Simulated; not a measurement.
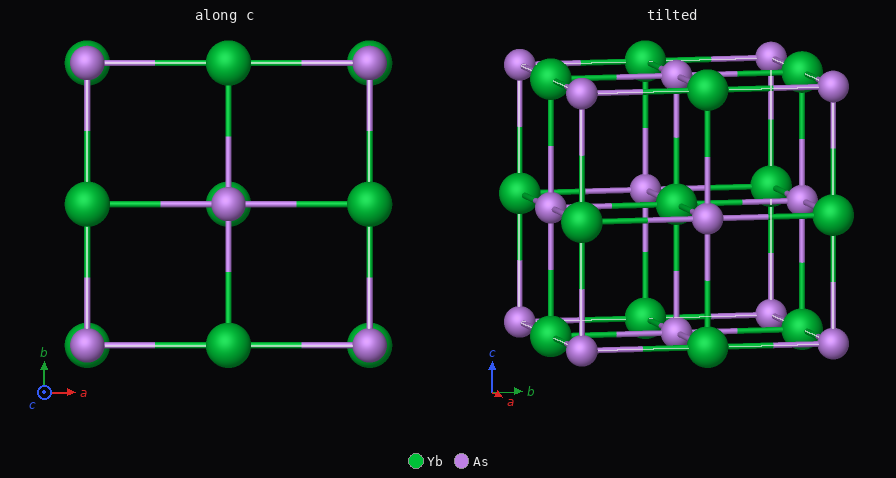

Ball-and-stick drawing of the structure, looking along the c axis and slightly off an axis. One conventional unit cell is framed, with atoms on its boundary repeated.

YbAs, space group Fm-3m (No. 225), a = 5.72 Å, b = 5.72 Å, c = 5.72 Å, α = 90.00°, β = 90.00°, γ = 90.00°.

Setup: DFT PBE, scalar-relativistic, plane waves, PAW; a 420 eV plane-wave basis, k-points about 0.19 Å⁻¹ apart, Gaussian smearing of 0.05 eV, collinear spins.

Question: Is the electronic structure metallic or gapped?

Answer: No gap: in this calculation bands cross the Fermi level.

Question: Would the cell expand or shrink if it could?

Answer: The computed pressure is 2.9 GPa (compressed: it would expand).

The initial geometry was a structure type known for this compound. Earlier steps of the study may have refined or changed the cell and positions. It went into a calculation with the program.

Timing: the PBE single point behind this (2 atoms in its input) took 5.9 s of wall time on 2 threads of Arm Neoverse V2, with a peak memory of 0.41 GiB. The host was shared with other jobs. The program was a development build.
